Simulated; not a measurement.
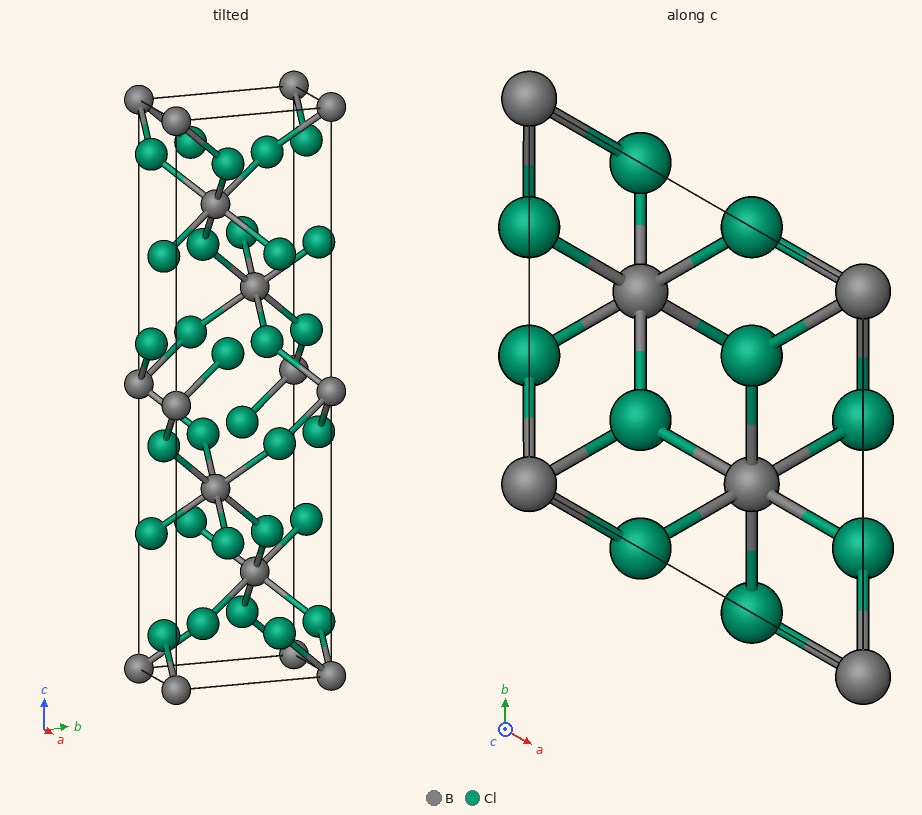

Shown here is a ball-and-stick view of the crystal, taken slightly off an axis and along the c axis. The edges of the conventional unit cell are marked. Cell: a = 6.02 Å, b = 6.02 Å, c = 16.90 Å, α = 90.00°, β = 90.00°, γ = 120.00°.

Shown is a generated cell, made by putting these elements into a known structure type (the compound may or may not exist in this form), as it stood before any relaxation. It went into a calculation with the program.

Question: What is this?

Answer: Formula: BCl$_{3}$. The lattice is rhombohedral (trigonal R) and the space group R-3c (No. 167). Cell content 6 B, 18 Cl; Z = 6. Around each B lie six Cl in an octahedral arrangement at about 2.5 Å. Cl sits among two B in a bent arrangement at about 2.5 Å. The bonds build a three-dimensional framework.

Electronic-structure method: DFT, PAW plane waves, PBE. Parameters: 420 eV cutoff, k-points about 0.25 Å⁻¹ apart, Gaussian smearing of 0.011 eV, no spin polarisation.

Question: Is it conducting or gapped at this level?

Answer: A semiconductor at this level, with a gap of 0.23 eV on the k-mesh.

Question: How charged are the atoms, by the Bader scheme?

Answer: B +0.87 e; Cl -0.29 e.

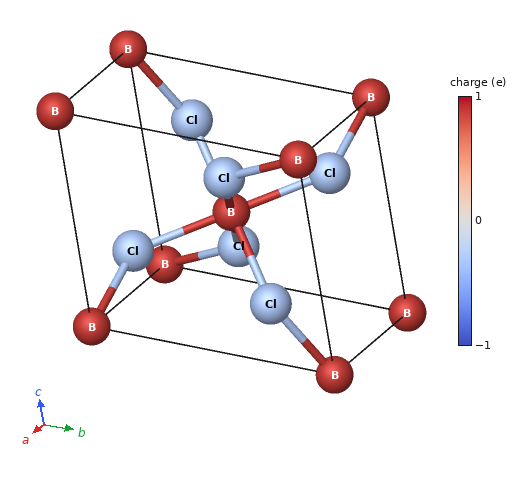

The atoms coloured by those charges. The run's cell of 8 atoms is drawn, so axes and origin can differ from the first picture.

Question: Is this the optimised geometry for these settings?

Answer: No. The largest force is 1.12 eV/Å, on Cl. The pressure is -11.5 GPa, so the cell would contract.

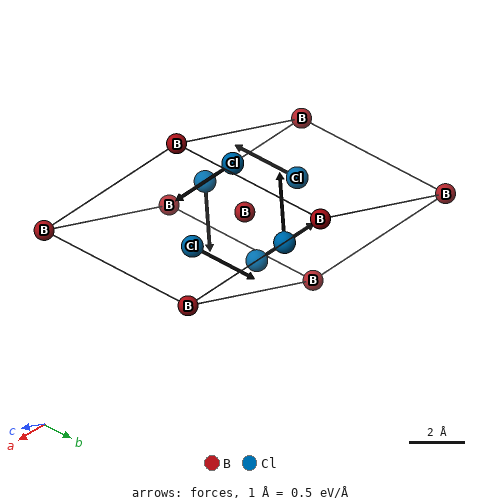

The forces as arrows. The run's cell of 8 atoms is drawn, so axes and origin can differ from the first picture.

Time and hardware: the run behind this (8 atoms in its input) took 44 s (wall time) on one thread (processor not recorded). The program was a development build.
